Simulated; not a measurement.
System: Ni, space group Im-3m (No. 229).

The given structure:
```
CELL_PARAMETERS angstrom
-1.38244 1.38244 1.38244
1.38244 -1.38244 1.38244
1.38244 1.38244 -1.38244
ATOMIC_POSITIONS crystal
Ni 0.00000 0.00000 0.00000
```

Computed with an electronic-structure code: plane-wave DFT, scalar-relativistic PAW made under PBE with cores redone for the functional, no dispersion; the given relaxed cell is scaled uniformly, energy at zero smearing counts from the unscaled cell, pressure at the given Fermi-Dirac smearing is positive in compression. Level: r2SCAN, spin-polarised. The state reached is ferromagnetic.

- wave cutoff: 500 eV
- smearing width: 0.05 eV
- k mesh: 18×18×18

V(given) is 10.57 Å³/atom.

What does the calculation give for the energy change per atom and pressure against V/V(given)? The V/V(given) takes the values 0.88, 0.92, 0.96, 1.00, 1.04, 1.08, 1.12.

A third-order Birch–Murnaghan fit gives V0 = 10.58 Å³/atom, B0 = 217 GPa and B′ = 4.8. The energy change per atom is 134 meV at V/V(given) 0.88 and 82 meV at 1.12; the lowest computed point is at V/V(given) 1.00 (0 meV). The pressure falls from 38.09 GPa at V/V(given) 0.88 to −18.44 GPa at 1.12, and changes sign near 1.00.

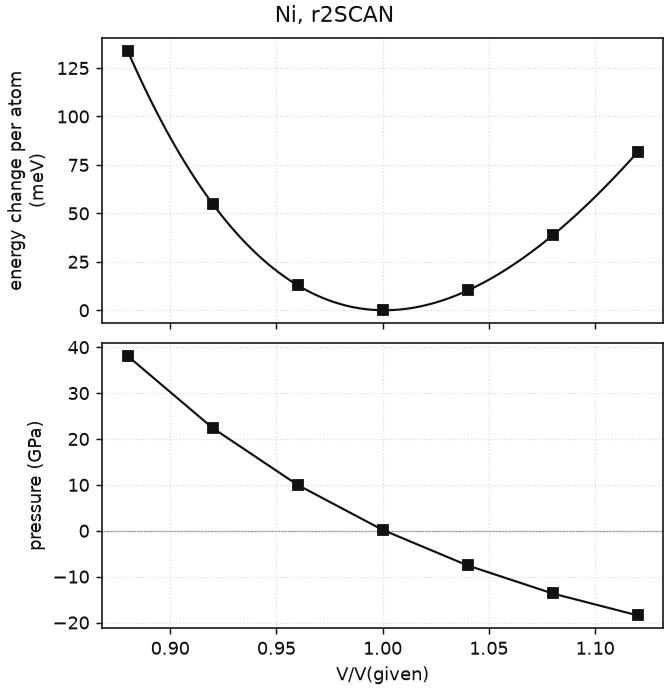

Note: search for a lower magnetic state is off.

Time and hardware: 7 timed runs behind this (r2SCAN equation of state) needed 16 to 26 s of wall time each (median 22 s), on one thread of Intel Xeon Platinum 8259CL (Skylake/Cascade Lake). Launch command: `dft run input.yaml --threads 1 --pin off --max-ram 3584MiB --backend cpu --events-out ev --progress --plain --runs-dir out`. The hosts were shared with other jobs. The program was a development build.
